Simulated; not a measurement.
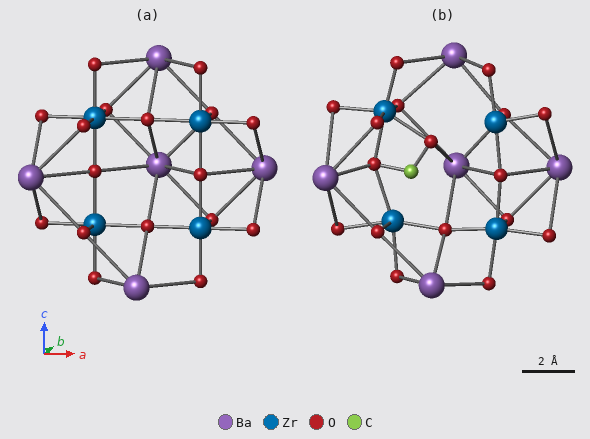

Left: perfect BaZrO3. Right: the same region with one point defect, after relaxing the atoms in a supercell of 40 sites. Style: ball-and-stick. Shown: the atoms within 5.4 Å of one point, in a slice 4.2 Å thick across the line of sight, slightly off an axis.

Method: DFT, PBEsol, PAW, plane waves. Set-up: plane-wave cutoff 420 eV; k-point mesh 1 × 1 × 1; mesh shifted by (0.25, 0.25, 0.25); no spin polarisation. Fermi-Dirac smearing of 0.01 eV. The axes drawn are those of the host's conventional cell.

> Which defect is it?

An extra carbon atom is put between the host's atoms (an interstitial).

The charge state of the cell is 0.

> What does the relaxation do around it?

The C atom starts with 4 O at 2.09 Å, 2 Ba at 2.09 Å around its place and ends with 2 O at 1.43 to 1.48 Å. Of the host's atoms, an oxygen atom moves furthest from its site, by 1.01 Å. The C atom itself moves about 1.25 Å from where it was put, the exact value depending on how a shift of the host is counted.

Limits of the set-up: the periodic images lie only 8.4 Å apart, so the values are limited by the cell's size.

The PBEsol relaxation behind this (41 atoms in its input) took 18 s on one NVIDIA GB300 GPU, with 8 threads of Arm Neoverse V2. Launch command: `dft run in.yaml --threads 8 --pin off --max-ram 118750MiB --runs-dir r --events-out ev --progress --plain --backend cuda --devices 0,`. The machine was shared, so the time is rough. The program was a development build.
